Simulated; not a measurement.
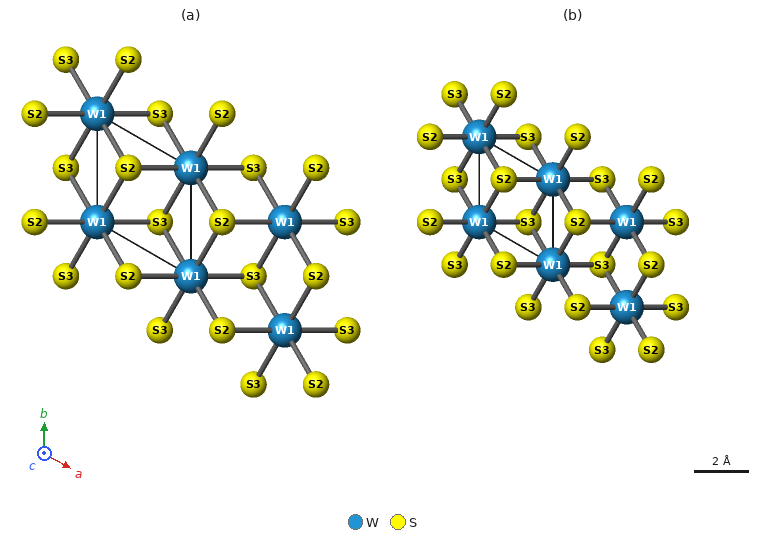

The structure of crystalline WS₂ (built on the 1T (CdI2) bulk type) before (left) and after (right) a relaxation, at one scale.

Style: ball-and-stick. Shown: the cell of the calculation, repeated 2 × 1 × 1 with one cell outlined, along the c axis.

All numbers below come from DFT, PBEsol, plane waves, PAW.

Input
```yaml
crystal:
  lattice:
    - [4.02671388, 0.0, 0.0]
    - [-2.01335694, 3.4872365139, 0.0]
    - [0.0, 0.0, 6.189913956]
  atoms:
    - { symbol: W, position: [0.0, 0.0, 0.0] }
    - { symbol: S, position: [0.3333333333, 0.6666666667, 0.2643343655] }
    - { symbol: S, position: [0.6666666667, 0.3333333333, 0.7356656345] }
kpoints:
  mp_grid: { grid: [6, 6, 4] }
hamiltonian:
  xc: pbesol
scf:
  occupations: { method: fermi_dirac, width: 0.03 }
relax:
  f_tol: 0.01
  cell: {}
  max_steps: 120
```

Launched with:
```bash
dft run input.yaml --threads 2 --pin off --max-ram 2211MiB --backend cpu --events-out ev --progress --plain --runs-dir out
```

**Describe what moved and what it gained.**

Over 10 accepted moves (11 points after the start) the energy falls by 1634 meV per atom. Largest force component: 3.3 eV/Å at the start, 0.00078 eV/Å at the end. Pressure: −25.75 GPa at the start and 0.00 GPa at the end. At 1 point the geometry stayed and the basis and grid were re-selected for the new cell (energy shift of 0.5 meV per atom at most each time). The largest moves relative to the cell, 0.087 Å, are those of S2 and S3. S3 goes along +c. W stays in place. Cell: a = b 4.027 → 3.167 Å (−21.3 %), c 6.190 → 6.280 Å (+1.5 %). Volume −37.2 %. Among the contacts that change: W1–W1 4.027 → 3.167 Å, W1–S2 2.843 → 2.412 Å. Among the angles between lasting bonds that change: W1–S2–W1 90.2° → 82.1°, S2–W1–S3 89.8° → 97.9°, S2–W1–S2 90.2° → 82.1°. The space group stays P-3m1 (No. 164). Cost: 10 s on 2 threads of Arm Neoverse V2 (shared host), peak memory 0.36 GiB.

Limits of the set-up: without a dispersion correction the spacing of layers or molecules that only dispersion holds together is unreliable.
